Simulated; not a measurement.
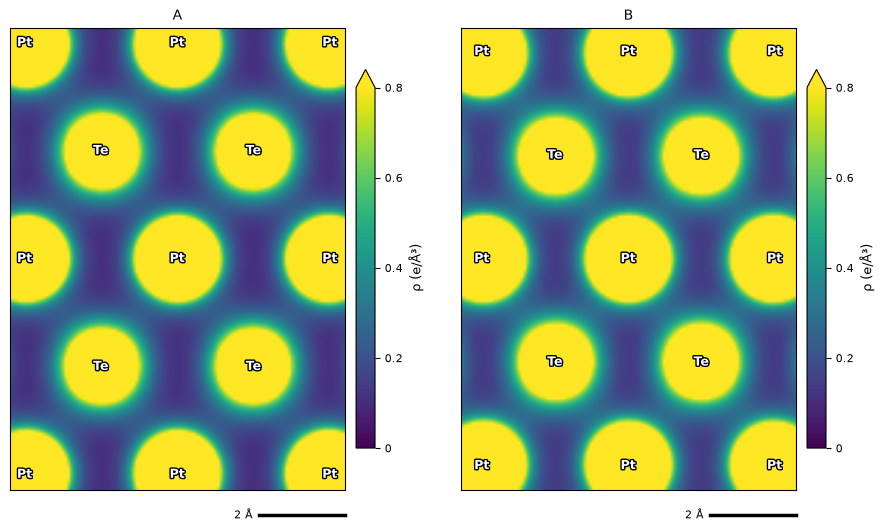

TePt. The valence electron density of two cells that differ in size, on the (101̄) plane of each (indices in the axes of the calculation cell), at one length scale and on one colour scale: A has 22.5 Å³ an atom and B 19.9.

Space group Pm-3m; a generated structure, not necessarily the stable one; built by placing these elements on a known structure type.

The calculation used an electronic-structure code, Kohn-Sham DFT of a periodic cell, HSE03, built-in PAW.

The density is the valence pseudo-density of a PAW calculation; it isn't the true density close to the nuclei.

What changes from the larger cell to the smaller?

Answer. From the larger cell to the smaller, Te–Pt goes from 3.08 to 2.96 Å, and the density at its midpoint from 0.24 to 0.29 e/Å³; the pressure goes from −13 to 0.0 GPa.

Timing: of two timed runs behind this (inputs of 2 atoms), the shorter needed 15 s of wall time and the longer 33 s, on one NVIDIA H100 GPU, with 2 threads of AMD EPYC 7R13 (Zen 3). The hosts were shared with other jobs. The program was a development build.
